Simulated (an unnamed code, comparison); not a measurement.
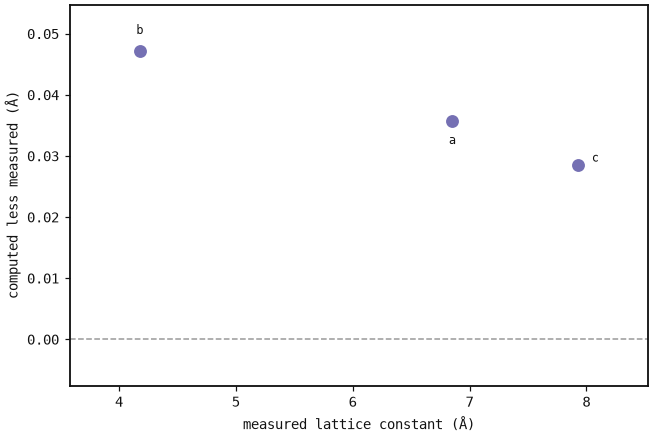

**Figure.** Comparison of calculated and measured values of the lattice constant for YRhAl (orthorhombic TiNiSi-type), space group Pnma (No. 62). The deviations are plotted against the measured values.

The measurement: powder XRD, Rietveld fit; powder.

The mean deviation, computed less measured, is 0.037 Å and the mean absolute deviation 0.037 Å; every computed value is too high. The largest miss is that of b: 4.226 computed against 4.179 Å measured. The values, computed (measured): a 6.889 (6.854); b 4.226 (4.179); c 7.957 (7.929).

Calculation (unnamed code): density functional and related methods for the ideal system with static nuclei, beside a published experiment.

method PBE; wave cutoff 420 eV; k mesh 6x8x6.

Time and hardware: 6 of the runs behind this (unnamed code) took 5.4 s to 4.6 min of wall time each (median 2.4 min), on 4 threads of Intel Xeon Platinum 8259CL (Skylake/Cascade Lake). Shared hosts; development build of the unnamed code.
